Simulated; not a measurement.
TlGaSe$_{2}$: geometry relaxation (part 1 of 3)

System: TlGaSe$_{2}$ (R-3m, 4 atoms in the cell).
Method: DFT, PBEsol, plane waves, PAW, no spin polarisation.

The structure was built on a prototype by a generator; it need not be a known phase. Figures and captions count atoms from 1; the log counts them from 0 in places.

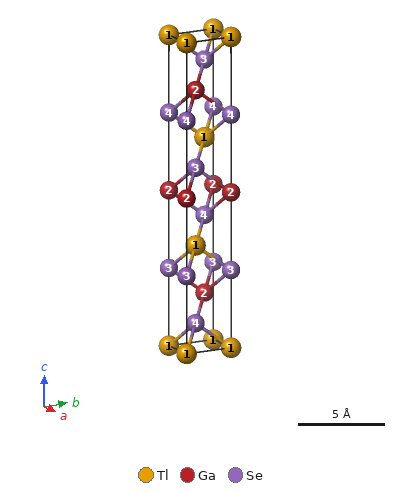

The starting structure (ball-and-stick view of the cell 3 times as large as that of the calculation, set on its symmetry axes, seen slightly off an axis; atoms are numbered from 1 in the order of the input).

Input:
```yaml
crystal:
  lattice:
    - [1.8611329788, 1.0745256263, 6.0784348554]
    - [-1.8611329788, 1.0745256263, 6.0784348554]
    - [0.0, -2.1490512526, 6.0784348554]
  atoms:
    - { symbol: Tl, position: [1.0, 0.0, 0.0] }
    - { symbol: Ga, position: [0.5, 0.5, 0.5] }
    - { symbol: Se, position: [0.25, 0.25, 0.25] }
    - { symbol: Se, position: [0.75, 0.75, 0.75] }
kpoints:
  mp_grid: { grid: [6, 6, 6] }
hamiltonian:
  xc: pbesol
scf:
  occupations: { method: fermi_dirac, width: 0.03 }
relax:
  f_tol: 0.01
  cell: {}
  max_steps: 120
```

Hardware: 2 threads of Arm Neoverse V1, 24 GiB of memory available, shared host.

Command:
```bash
dft run input.yaml --threads 2 --pin off --max-ram 2211MiB --backend cpu --events-out ev --progress --plain --runs-dir out
```

Output:
```
basis.fft_grid_basis auto: the FFT boxes are laid along the combinations [[1, 0, -1], [0, 1, -1], [0, 0, 1]] of the cell's own vectors, 3.722, 3.722 and 6.447 Å long. The dense box has 25×25×45 points. Along the cell's own vectors, as sized, it would have 45×45×45, 3.24 times as many. Of the 12 symmetry operations that the crystal satisfies within crystal.symmetry.tolerance (time reversal apart; of a slab, those that keep its plane) the dense box along the cell's own vectors carries 12, and the one as laid loses 8 of those. basis.fft_grid_basis: typed keeps the cell's own vectors: state it where this run's energies or levels are differenced outside the engine with another run's, or held beside a run that keeps those vectors.
Engine: dft, aarch64-unknown-linux-gnu
Pseudopotentials: kind: paw
Pseudopotential: Tl, paw, valence charge 13, recommended cutoff 420 eV (normal), Tl.paw
Pseudopotential: Ga, paw, valence charge 13, recommended cutoff 420 eV (normal), Ga.paw
Pseudopotential: Se, paw, valence charge 16, recommended cutoff 420 eV (normal), Se.paw
Functional definition: PBEsol
  exchange = pbesol_x
  correlation = pbesol_c
Crystal: 4 atoms, lattice volume = 72.935 Å³
Basis set: ecut = 420 eV, 1443 PW (Γ), FFT grids on a1−a3, a2−a3, a3, exchange–correlation on 50×50×90 points (8 copies of the dense FFT grid, shifted against one another)
Bands: 35, of which v1, the nominal top of the filled ones, is band 29 counted from 1 (28 counted from 0)
Symmetry: 12 space group operations
Space group: R-3m (ITA 166), of the structure as read, at distance tolerance 4.2e-5 Å
k-points: 32 of 216
Non-local potential: Tl, projectors of the file, l = 0: 2, l = 1: 2, l = 2: 2, l = 3: 1
Non-local potential: Ga, projectors of the file, l = 0: 2, l = 1: 2, l = 2: 3, l = 3: 1
Non-local potential: Se, projectors of the file, l = 0: 2, l = 1: 2, l = 2: 3, l = 3: 1
PAW form: soft (Blöchl's): semilocal exchange-correlation on the pseudo side does not see the compensation charge
PAW frozen core: Tl, regenerated for the run's functional, and the local potential with it (the file was generated under x = pbe(κ = 0.804, μ = 0.2195149727645171), c = pbe(β = 0.06672455060314922))
PAW frozen core: Ga, regenerated for the run's functional, and the local potential with it (the file was generated under x = pbe(κ = 0.804, μ = 0.2195149727645171), c = pbe(β = 0.06672455060314922))
PAW frozen core: Se, regenerated for the run's functional, and the local potential with it (the file was generated under x = pbe(κ = 0.804, μ = 0.2195149727645171), c = pbe(β = 0.06672455060314922))
PAW one-centre angular grid: Tl, 590 points (default); XC on 64 Gauss nodes
PAW one-centre angular grid: Ga, 590 points (default); XC on 64 Gauss nodes
PAW one-centre angular grid: Se, 590 points (default); XC on 64 Gauss nodes
Initial density: superposition of atomic densities (neutral atoms: chi_scale 0, normalization atom), corrected by the library's trained network
Initial wavefunctions: pseudopotential atomic-orbital guess
Functional: x = pbesol(κ = 0.804, μ = 0.12345679012345678), c = pbesol(β = 0.046)
SCF iter   1: F=—  HF=-25886.902726 eV  |F-HF|=—  |Δ(HF+E_count)|=         —  Δρ=5.55e-3  dr2=3.28e-2  ethr=1.77e-3  ⟨swp⟩=6.1  Hψ=4745  notcnv=0
preconditioner: auto → Resta (q_TF=auto, 2.626 Å⁻¹)  ε∞=4.5  [insulator: Δε(μ)=0.170 eV  Ē_g=14.414 eV  σ=0.030 eV  W_gap=0.77  n_scr=28 (ndim 8)  ℏωp=26.8 eV  f_vac=0.000  D(μ)=1.66/eV (n_scr^D=8)  ε∞_Penn≈4.5]
SCF iter   2: F=—  HF=-25886.893176 eV  |F-HF|=—  |Δ(HF+E_count)|=   9.55e-3  Δρ=2.28e-3  dr2=4.93e-3  ethr=5.66e-5  ⟨swp⟩=2.8  Hψ=1914  notcnv=0  defer=43
SCF iter   3: F=—  HF=-25886.891929 eV  |F-HF|=—  |Δ(HF+E_count)|=   1.25e-3  Δρ=5.97e-4  dr2=2.57e-4  ethr=8.51e-6  ⟨swp⟩=2.0  Hψ=1429  notcnv=0  defer=43
SCF iter   4: F=—  HF=-25886.891920 eV  |F-HF|=—  |Δ(HF+E_count)|=   9.22e-6  Δρ=1.73e-4  dr2=1.22e-5  ethr=4.43e-7  ⟨swp⟩=2.0  Hψ=1674  notcnv=0  defer=43
SCF iter   5: F=—  HF=-25886.891919 eV  |F-HF|=—  |Δ(HF+E_count)|=   8.53e-7  Δρ=6.71e-5  dr2=2.86e-6  ethr=2.11e-8  ⟨swp⟩=2.0  Hψ=2005  notcnv=0  defer=43
SCF iter   6: F=—  HF=-25886.891918 eV  |F-HF|=—  |Δ(HF+E_count)|=   4.14e-7  Δρ=2.23e-5  dr2=2.98e-7  ethr=4.94e-9  ⟨swp⟩=2.0  Hψ=1674  notcnv=0  defer=43
SCF iter   7: F=-25886.891918 eV  HF=-25886.891918 eV  |F-HF|=1.55e-8  |Δ(HF+E_count)|=   4.36e-8  Δρ=7.80e-6  dr2=4.00e-8  ethr=1.72e-10  ⟨swp⟩=4.2  Hψ=4046  notcnv=0
SCF 1 converged in 7 iterations: F = -25886.891918 eV  dr2 = 4.00e-8
  greatest PAW one-centre occupation: 1.000 electrons in one spin orbital (limit 2), on the Se atom at site 3 (counted from 0), in its partial waves of l = 2
relax step   1: F+E_penalty+E_count = -25886.89191845 eV  Δ(F+E_penalty+E_count) = +0.000e0 eV  max|allowed force component| = 2.434e0 eV/Å  Δτ_max = 0.0000 Å  P = +25.978 GPa  Ω = 72.935 Å³  (7 SCF iters, dr2 threshold 1.00e-7 eV, accepted)
Crystal: 4 atoms, lattice volume = 84.007 Å³
Basis set: ecut = 420 eV, 1701 PW (Γ), FFT grids on a1−a3, a2−a3, a3, exchange–correlation on 50×50×90 points (8 copies of the dense FFT grid, shifted against one another)
Initial density: handed on by an earlier stage of this run
Initial wavefunctions: those handed on with the density
iter 1 solved again at ethr=6.65e-4 eV; its pass at ethr=3.10e-3 eV (dr2=3.86e-1 eV) is discarded
SCF iter   1: F=—  HF=-25888.509358 eV  |F-HF|=—  |Δ(HF+E_count)|=         —  Δρ=1.60e-2  dr2=3.84e-1  ethr=6.65e-4  ⟨swp⟩=1.7  Hψ=6936  notcnv=0
preconditioner: auto → LDOS  [metal: Δε(μ)=0.064 eV  Ē_g=13.681 eV  σ=0.030 eV  W_gap=0.49  n_scr=28 (ndim 8)  ℏωp=25.0 eV  f_vac=0.011  D(μ)=1.70/eV (n_scr^D=8)  β→1.0]
SCF iter   2: F=—  HF=-25888.455067 eV  |F-HF|=—  |Δ(HF+E_count)|=   5.43e-2  Δρ=9.74e-3  dr2=1.03e-1  ethr=6.63e-4  ⟨swp⟩=3.5  Hψ=2321  notcnv=0
preconditioner: auto → Resta (q_TF=auto, 2.565 Å⁻¹)  ε∞=4.3  [insulator: Δε(μ)=0.118 eV  Ē_g=13.758 eV  σ=0.030 eV  W_gap=0.53  n_scr=28 (ndim 8)  ℏωp=25.0 eV  f_vac=0.006  D(μ)=1.95/eV (n_scr^D=16)  ε∞_Penn≈4.3  β→0.5]
SCF iter   3: F=—  HF=-25888.422208 eV  |F-HF|=—  |Δ(HF+E_count)|=   3.29e-2  Δρ=3.08e-3  dr2=6.96e-3  ethr=1.77e-4  ⟨swp⟩=3.1  Hψ=1845  notcnv=0  defer=2
SCF iter   4: F=—  HF=-25888.420564 eV  |F-HF|=—  |Δ(HF+E_count)|=   1.64e-3  Δρ=5.31e-4  dr2=2.59e-4  ethr=1.20e-5  ⟨swp⟩=2.0  Hψ=1975  notcnv=0  defer=4
SCF iter   5: F=—  HF=-25888.420446 eV  |F-HF|=—  |Δ(HF+E_count)|=   1.18e-4  Δρ=2.34e-4  dr2=4.75e-5  ethr=4.46e-7  ⟨swp⟩=2.0  Hψ=2045  notcnv=0  defer=4
SCF iter   6: F=—  HF=-25888.420432 eV  |F-HF|=—  |Δ(HF+E_count)|=   1.36e-5  Δρ=6.61e-5  dr2=4.30e-6  ethr=8.18e-8  ⟨swp⟩=2.0  Hψ=2045  notcnv=0  defer=4
SCF iter   7: F=—  HF=-25888.420433 eV  |F-HF|=—  |Δ(HF+E_count)|=   1.14e-6  Δρ=2.63e-5  dr2=4.24e-7  ethr=7.41e-9  ⟨swp⟩=2.0  Hψ=2045  notcnv=0  defer=4
SCF iter   8: F=-25888.420433 eV  HF=-25888.420433 eV  |F-HF|=1.94e-8  |Δ(HF+E_count)|=   3.56e-8  Δρ=1.03e-5  dr2=7.91e-8  ethr=6.90e-10  ⟨swp⟩=5.0  Hψ=4196  notcnv=0
SCF 2 converged in 8 iterations: F = -25888.420433 eV  dr2 = 7.91e-8
relax step   2: F+E_penalty+E_count = -25888.42043304 eV  Δ(F+E_penalty+E_count) = -1.529e0 eV  max|allowed force component| = 9.058e-1 eV/Å  Δτ_max = 0.1556 Å  P = +6.946 GPa  Ω = 84.007 Å³  energy of the carried Pulay correction = -3.651e-3 eV  (8 SCF iters, dr2 threshold 4.00e-7 eV, accepted)
Crystal: 4 atoms, lattice volume = 89.151 Å³
Basis set: ecut = 420 eV, 1745 PW (Γ), FFT grids on a1−a3, a2−a3, a3, exchange–correlation on 50×50×90 points (8 copies of the dense FFT grid, shifted against one another)
iter 1 solved again at ethr=1.49e-4 eV; its pass at ethr=3.10e-3 eV (dr2=8.65e-2 eV) is discarded
SCF iter   1: F=—  HF=-25888.755889 eV  |F-HF|=—  |Δ(HF+E_count)|=         —  Δρ=8.56e-3  dr2=8.77e-2  ethr=1.49e-4  ⟨swp⟩=1.8  Hψ=6924  notcnv=0
preconditioner: auto → LDOS  [metal: Δε(μ)=0.051 eV  Ē_g=13.498 eV  σ=0.030 eV  W_gap=0.35  n_scr=28 (ndim 8)  ℏωp=24.2 eV  f_vac=0.013  D(μ)=1.98/eV (n_scr^D=16)  β→1.0]
SCF iter   2: F=—  HF=-25888.743534 eV  |F-HF|=—  |Δ(HF+E_count)|=   1.24e-2  Δρ=4.83e-3  dr2=3.28e-2  ethr=1.49e-4  ⟨swp⟩=3.3  Hψ=2332  notcnv=0
preconditioner: auto → Kerker (q_TF=auto, 2.540 Å⁻¹)  [metal: Δε(μ)=0.026 eV  Ē_g=13.548 eV  σ=0.030 eV  W_gap=0.21  n_scr=28 (ndim 8)  ℏωp=24.2 eV  f_vac=0.010  D(μ)=1.84/eV (n_scr^D=10)  β→0.5]
SCF iter   3: F=—  HF=-25888.733923 eV  |F-HF|=—  |Δ(HF+E_count)|=   9.61e-3  Δρ=1.47e-3  dr2=1.75e-3  ethr=5.65e-5  ⟨swp⟩=3.2  Hψ=1880  notcnv=0
SCF iter   4: F=—  HF=-25888.733619 eV  |F-HF|=—  |Δ(HF+E_count)|=   3.04e-4  Δρ=2.48e-4  dr2=4.47e-5  ethr=3.01e-6  ⟨swp⟩=2.0  Hψ=1578  notcnv=0
SCF iter   5: F=—  HF=-25888.733611 eV  |F-HF|=—  |Δ(HF+E_count)|=   7.65e-6  Δρ=1.64e-4  dr2=2.25e-5  ethr=7.70e-8  ⟨swp⟩=2.1  Hψ=2051  notcnv=0
SCF iter   6: F=—  HF=-25888.733599 eV  |F-HF|=—  |Δ(HF+E_count)|=   1.21e-5  Δρ=4.09e-5  dr2=3.38e-6  ethr=3.88e-8  ⟨swp⟩=2.2  Hψ=2048  notcnv=0
SCF iter   7: F=-25888.733599 eV  HF=-25888.733599 eV  |F-HF|=4.96e-8  |Δ(HF+E_count)|=   4.90e-7  Δρ=1.62e-5  dr2=3.79e-7  ethr=6.90e-10  ⟨swp⟩=3.4  Hψ=5041  notcnv=0
SCF 3 converged in 7 iterations: F = -25888.733599 eV  dr2 = 3.79e-7
relax step   3: F+E_penalty+E_count = -25888.73359868 eV  Δ(F+E_penalty+E_count) = -3.132e-1 eV  max|allowed force component| = 5.036e-1 eV/Å  Δτ_max = 0.0886 Å  P = +2.461 GPa  Ω = 89.151 Å³  energy of the carried Pulay correction = -5.179e-3 eV  (7 SCF iters, dr2 threshold 4.00e-7 eV, accepted)
Crystal: 4 atoms, lattice volume = 92.484 Å³
Basis set: ecut = 420 eV, 1811 PW (Γ), FFT grids on a1−a3, a2−a3, a3, exchange–correlation on 50×50×90 points (8 copies of the dense FFT grid, shifted against one another)
iter 1 solved again at ethr=9.71e-5 eV; its pass at ethr=3.10e-3 eV (dr2=5.63e-2 eV) is discarded
SCF iter   1: F=—  HF=-25888.888727 eV  |F-HF|=—  |Δ(HF+E_count)|=         —  Δρ=7.22e-3  dr2=5.58e-2  ethr=9.71e-5  ⟨swp⟩=2.2  Hψ=6532  notcnv=0
preconditioner: auto → LDOS  [metal: Δε(μ)=0.073 eV  Ē_g=13.407 eV  σ=0.030 eV  W_gap=0.44  n_scr=28 (ndim 8)  ℏωp=23.8 eV  f_vac=0.015  D(μ)=0.78/eV (n_scr^D=2)  β→1.0]
SCF iter   2: F=—  HF=-25888.892107 eV  |F-HF|=—  |Δ(HF+E_count)|=   3.38e-3  Δρ=4.98e-3  dr2=7.50e-2  ethr=9.63e-5  ⟨swp⟩=4.0  Hψ=2660  notcnv=0
SCF iter   3: F=—  HF=-25888.873037 eV  |F-HF|=—  |Δ(HF+E_count)|=   1.91e-2  Δρ=4.82e-4  dr2=3.79e-4  ethr=9.63e-5  ⟨swp⟩=4.6  Hψ=2466  notcnv=0  defer=2
SCF iter   4: F=—  HF=-25888.873066 eV  |F-HF|=—  |Δ(HF+E_count)|=   2.97e-5  Δρ=1.68e-4  dr2=1.16e-5  ethr=6.53e-7  ⟨swp⟩=2.0  Hψ=2104  notcnv=0  defer=2
SCF iter   5: F=—  HF=-25888.873072 eV  |F-HF|=—  |Δ(HF+E_count)|=   5.64e-6  Δρ=5.69e-5  dr2=2.05e-6  ethr=1.99e-8  ⟨swp⟩=2.9  Hψ=2130  notcnv=0  defer=2
SCF iter   6: F=-25888.873070 eV  HF=-25888.873070 eV  |F-HF|=2.04e-7  |Δ(HF+E_count)|=   2.05e-6  Δρ=1.47e-5  dr2=1.21e-7  ethr=6.90e-10  ⟨swp⟩=5.9  Hψ=5013  notcnv=0
SCF 4 converged in 6 iterations: F = -25888.873070 eV  dr2 = 1.21e-7
relax step   4: F+E_penalty+E_count = -25888.87306987 eV  Δ(F+E_penalty+E_count) = -1.395e-1 eV  max|allowed force component| = 4.728e-2 eV/Å  Δτ_max = 0.0804 Å  P = +0.573 GPa  Ω = 92.484 Å³  energy of the carried Pulay correction = -6.119e-3 eV  (6 SCF iters, dr2 threshold 4.00e-7 eV, accepted)
Crystal: 4 atoms, lattice volume = 94.253 Å³
Basis set: ecut = 420 eV, 1849 PW (Γ), FFT grids on a1−a3, a2−a3, a3, exchange–correlation on 50×50×90 points (8 copies of the dense FFT grid, shifted against one another)
iter 1 solved again at ethr=1.17e-5 eV; its pass at ethr=3.10e-3 eV (dr2=6.77e-3 eV) is discarded
SCF iter   1: F=—  HF=-25888.919315 eV  |F-HF|=—  |Δ(HF+E_count)|=         —  Δρ=3.06e-3  dr2=6.54e-3  ethr=1.17e-5  ⟨swp⟩=2.9  Hψ=7099  notcnv=0
preconditioner: auto → LDOS  [metal: Δε(μ)=0.043 eV  Ē_g=13.376 eV  σ=0.030 eV  W_gap=0.33  n_scr=28 (ndim 8)  ℏωp=23.6 eV  f_vac=0.015  D(μ)=1.04/eV (n_scr^D=2)  β→1.0]
SCF iter   2: F=—  HF=-25888.918756 eV  |F-HF|=—  |Δ(HF+E_count)|=   5.59e-4  Δρ=1.60e-3  dr2=4.71e-3  ethr=1.13e-5  ⟨swp⟩=3.0  Hψ=2507  notcnv=0
SCF iter   3: F=—  HF=-25888.917391 eV  |F-HF|=—  |Δ(HF+E_count)|=   1.36e-3  Δρ=3.33e-4  dr2=2.81e-4  ethr=8.12e-6  ⟨swp⟩=2.9  Hψ=2494  notcnv=0
SCF iter   4: F=—  HF=-25888.917317 eV  |F-HF|=—  |Δ(HF+E_count)|=   7.42e-5  Δρ=9.10e-5  dr2=5.80e-6  ethr=4.84e-7  ⟨swp⟩=2.0  Hψ=1859  notcnv=0
SCF iter   5: F=—  HF=-25888.917318 eV  |F-HF|=—  |Δ(HF+E_count)|=   6.16e-7  Δρ=3.49e-5  dr2=1.52e-6  ethr=1.00e-8  ⟨swp⟩=2.6  Hψ=2508  notcnv=0
SCF iter   6: F=-25888.917317 eV  HF=-25888.917317 eV  |F-HF|=2.93e-8  |Δ(HF+E_count)|=   8.05e-7  Δρ=5.62e-6  dr2=3.14e-8  ethr=6.90e-10  ⟨swp⟩=3.0  Hψ=5308  notcnv=0
SCF 5 converged in 6 iterations: F = -25888.917317 eV  dr2 = 3.14e-8
relax step   5: F+E_penalty+E_count = -25888.91731679 eV  Δ(F+E_penalty+E_count) = -4.425e-2 eV  max|allowed force component| = 1.273e-2 eV/Å  Δτ_max = 0.0264 Å  P = -0.709 GPa  Ω = 94.253 Å³  energy of the carried Pulay correction = -6.603e-3 eV  (6 SCF iters, dr2 threshold 4.00e-7 eV, accepted)
Crystal: 4 atoms, lattice volume = 93.497 Å³
Basis set: ecut = 420 eV, 1819 PW (Γ), FFT grids on a1−a3, a2−a3, a3, exchange–correlation on 50×50×90 points (8 copies of the dense FFT grid, shifted against one another)
iter 1 solved again at ethr=2.49e-6 eV; its pass at ethr=3.10e-3 eV (dr2=1.44e-3 eV) is discarded
SCF iter   1: F=—  HF=-25888.921673 eV  |F-HF|=—  |Δ(HF+E_count)|=         —  Δρ=1.19e-3  dr2=1.48e-3  ethr=2.49e-6  ⟨swp⟩=2.3  Hψ=6675  notcnv=0
preconditioner: auto → LDOS  [metal: Δε(μ)=0.036 eV  Ē_g=13.439 eV  σ=0.030 eV  W_gap=0.29  n_scr=28 (ndim 8)  ℏωp=23.7 eV  f_vac=0.013  D(μ)=1.19/eV (n_scr^D=2)  β→1.0]
SCF iter   2: F=—  HF=-25888.921645 eV  |F-HF|=—  |Δ(HF+E_count)|=   2.80e-5  Δρ=7.45e-4  dr2=1.35e-3  ethr=2.49e-6  ⟨swp⟩=3.0  Hψ=2457  notcnv=0
SCF iter   3: F=—  HF=-25888.921298 eV  |F-HF|=—  |Δ(HF+E_count)|=   3.47e-4  Δρ=9.47e-5  dr2=9.23e-6  ethr=2.32e-6  ⟨swp⟩=2.1  Hψ=1572  notcnv=0
SCF iter   4: F=—  HF=-25888.921315 eV  |F-HF|=—  |Δ(HF+E_count)|=   1.73e-5  Δρ=3.45e-5  dr2=8.98e-7  ethr=1.59e-8  ⟨swp⟩=2.2  Hψ=2054  notcnv=0
SCF iter   5: F=-25888.921314 eV  HF=-25888.921314 eV  |F-HF|=1.91e-7  |Δ(HF+E_count)|=   8.00e-7  Δρ=1.24e-5  dr2=1.54e-7  ethr=6.90e-10  ⟨swp⟩=5.7  Hψ=4852  notcnv=0
SCF 6 converged in 5 iterations: F = -25888.921314 eV  dr2 = 1.54e-7
relax step   6: F+E_penalty+E_count = -25888.92131409 eV  Δ(F+E_penalty+E_count) = -3.997e-3 eV  max|allowed force component| = 8.966e-2 eV/Å  Δτ_max = 0.0120 Å  P = -0.166 GPa  Ω = 93.497 Å³  energy of the carried Pulay correction = -6.397e-3 eV  (5 SCF iters, dr2 threshold 4.00e-7 eV, accepted)
Crystal: 4 atoms, lattice volume = 92.986 Å³
Basis set: ecut = 420 eV, 1813 PW (Γ), FFT grids on a1−a3, a2−a3, a3, exchange–correlation on 50×50×90 points (8 copies of the dense FFT grid, shifted against one another)
iter 1 solved again at ethr=1.85e-6 eV; its pass at ethr=3.10e-3 eV (dr2=1.08e-3 eV) is discarded
SCF iter   1: F=—  HF=-25888.923091 eV  |F-HF|=—  |Δ(HF+E_count)|=         —  Δρ=9.75e-4  dr2=9.86e-4  ethr=1.85e-6  ⟨swp⟩=2.4  Hψ=5522  notcnv=0
preconditioner: auto → LDOS  [metal: Δε(μ)=0.042 eV  Ē_g=13.457 eV  σ=0.030 eV  W_gap=0.32  n_scr=28 (ndim 8)  ℏωp=23.7 eV  f_vac=0.012  D(μ)=1.03/eV (n_scr^D=2)  β→1.0]
SCF iter   2: F=—  HF=-25888.923083 eV  |F-HF|=—  |Δ(HF+E_count)|=   8.58e-6  Δρ=6.67e-4  dr2=1.22e-3  ethr=1.70e-6  ⟨swp⟩=3.0  Hψ=2420  notcnv=0
SCF iter   3: F=—  HF=-25888.922775 eV  |F-HF|=—  |Δ(HF+E_count)|=   3.08e-4  Δρ=5.90e-5  dr2=3.91e-6  ethr=1.70e-6  ⟨swp⟩=3.0  Hψ=2261  notcnv=0
SCF iter   4: F=—  HF=-25888.922788 eV  |F-HF|=—  |Δ(HF+E_count)|=   1.25e-5  Δρ=2.85e-5  dr2=5.01e-7  ethr=6.90e-10  ⟨swp⟩=5.8  Hψ=5045  notcnv=0
SCF iter   5: F=-25888.922788 eV  HF=-25888.922788 eV  |F-HF|=1.38e-7  |Δ(HF+E_count)|=   2.79e-8  Δρ=9.01e-6  dr2=8.14e-8  ethr=6.90e-10  ⟨swp⟩=5.0  Hψ=4637  notcnv=0
SCF 7 converged in 5 iterations: F = -25888.922788 eV  dr2 = 8.14e-8
relax step   7: F+E_penalty+E_count = -25888.92278764 eV  Δ(F+E_penalty+E_count) = -1.474e-3 eV  max|allowed force component| = 1.110e-2 eV/Å  Δτ_max = 0.0114 Å  P = +0.021 GPa  Ω = 92.986 Å³  energy of the carried Pulay correction = -6.257e-3 eV  (5 SCF iters, dr2 threshold 4.00e-7 eV, accepted)
Crystal: 4 atoms, lattice volume = 93.037 Å³
iter 1 solved again at ethr=2.75e-8 eV; its pass at ethr=3.10e-3 eV (dr2=1.59e-5 eV) is discarded
SCF iter   1: F=—  HF=-25888.922788 eV  |F-HF|=—  |Δ(HF+E_count)|=         —  Δρ=1.21e-4  dr2=1.46e-5  ethr=2.75e-8  ⟨swp⟩=2.1  Hψ=5281  notcnv=0
preconditioner: auto → LDOS  [metal: Δε(μ)=0.042 eV  Ē_g=13.451 eV  σ=0.030 eV  W_gap=0.33  n_scr=28 (ndim 8)  ℏωp=23.7 eV  f_vac=0.013  D(μ)=1.08/eV (n_scr^D=2)  β→1.0]
SCF iter   2: F=—  HF=-25888.922800 eV  |F-HF|=—  |Δ(HF+E_count)|=   1.21e-5  Δρ=7.80e-5  dr2=1.61e-5  ethr=2.51e-8  ⟨swp⟩=3.0  Hψ=2184  notcnv=0
SCF iter   3: F=—  HF=-25888.922797 eV  |F-HF|=—  |Δ(HF+E_count)|=   3.14e-6  Δρ=1.02e-5  dr2=1.94e-7  ethr=2.51e-8  ⟨swp⟩=2.0  Hψ=1393  notcnv=0
SCF iter   4: F=—  HF=-25888.922795 eV  |F-HF|=—  |Δ(HF+E_count)|=   2.04e-6  Δρ=2.52e-6  dr2=5.77e-9  ethr=1.33e-11  ⟨swp⟩=4.2  Hψ=5963  notcnv=0
SCF iter   5: F=-25888.922795 eV  HF=-25888.922795 eV  |F-HF|=6.91e-10  |Δ(HF+E_count)|=   1.48e-9  Δρ=6.10e-7  dr2=6.78e-10  ethr=9.95e-12  ⟨swp⟩=3.0  Hψ=4681  notcnv=0
SCF 8 converged in 5 iterations: F = -25888.922795 eV  dr2 = 6.78e-10
relax step   8: F+E_penalty+E_count = -25888.92279491 eV  Δ(F+E_penalty+E_count) = -7.274e-6 eV  max|allowed force component| = 1.879e-4 eV/Å  Δτ_max = 0.0014 Å  P = +0.001 GPa  Ω = 93.037 Å³  energy of the carried Pulay correction = -6.271e-3 eV  (5 SCF iters, dr2 threshold 7.70e-9 eV, accepted)
Basis set: ecut = 420 eV, 1813 PW (Γ), FFT grids on a1−a3, a2−a3, a3, exchange–correlation on 54×54×108 points (8 copies of the dense FFT grid, shifted against one another)
Initial wavefunctions: pseudopotential atomic-orbital guess (no wavefunctions were taken with the density)
iter 1 solved again at ethr=4.60e-7 eV; its pass at ethr=3.10e-3 eV (dr2=2.67e-4 eV) is discarded
```

The PBEsol relaxation behind this (4 atoms in its input) needed 32 s of wall time on 2 threads of Arm Neoverse V1. The machine was shared, so the time is rough. The program was a development build.
